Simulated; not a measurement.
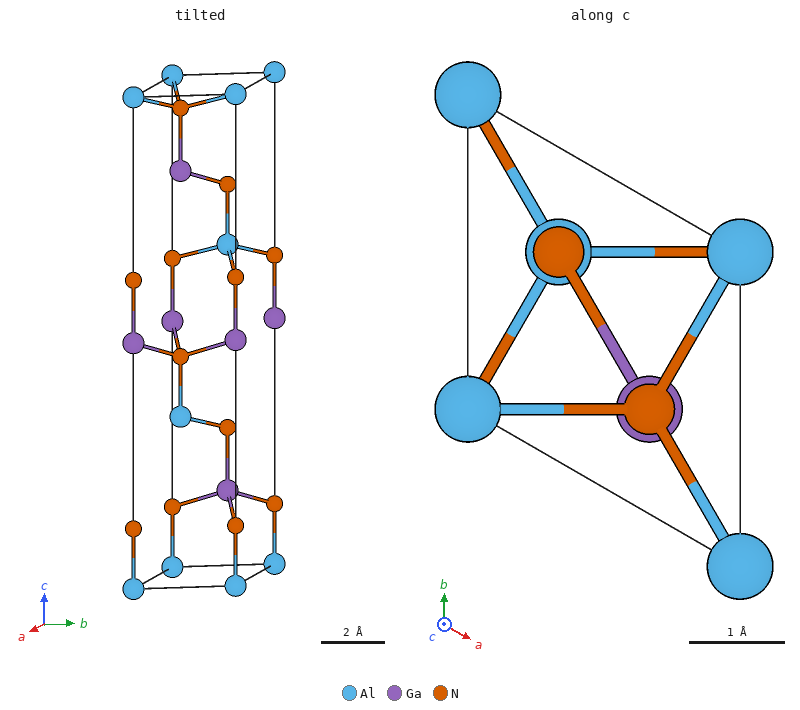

The crystal in a ball-and-stick representation, seen slightly off an axis and along the c axis. The conventional unit cell is drawn as a box.

AlGaN2, space group R3m (No. 160), a = 3.322 Å, b = 3.322 Å, c = 16.273 Å, α = 90.00°, β = 90.00°, γ = 120.00°. It goes back to a structure type filled with these elements by a generator (whether the compound takes this form wasn't checked). The cell was then strained or its atoms displaced on purpose. An electronic-structure calculation with the program was run on it.

This one geometry was computed with an electronic-structure code (DFT, plane waves, PAW) at three levels of theory: HSE06, r2SCAN and PBE. It was relaxed with r2SCAN and then strained.

> Which level gives the highest pressure at this volume, and what does that say about its equilibrium volume?

Highest: PBE (-19.5 GPa), which points to the largest equilibrium volume. Lowest, with the smallest volume: HSE06 (-25.1 GPa) and r2SCAN (-24.7 GPa). Levels within 0.5 GPa of each other can't be told apart.

> How does the band gap change with the level of theory?

PBE: a gap of 1.54 eV, direct; r2SCAN: a gap of 1.97 eV, direct; HSE06: a gap of 2.66 eV, direct.

> Collect the results in a table.

| level | cutoff (eV) | k-mesh of the run's cell | gap (eV) | pressure (GPa) |
| --- | --- | --- | --- | --- |
| HSE06 | 420 | 6×6×6 | 2.66 | -25.1 |
| r2SCAN | 500 | 10×10×10 | 1.97 | -24.7 |
| PBE | 420 | 10×10×10 | 1.54 | -19.5 |

Gaps are taken on the k-mesh, the band path or extra points of each run.

Wall time of the runs with 4 atoms in the input: PBE single point, 3.8 s; r2SCAN single point, 8.5 s; HSE06 single point, 74 s. They ran on 4 threads (processor not recorded). This isn't a like-for-like benchmark. The program was a development build.
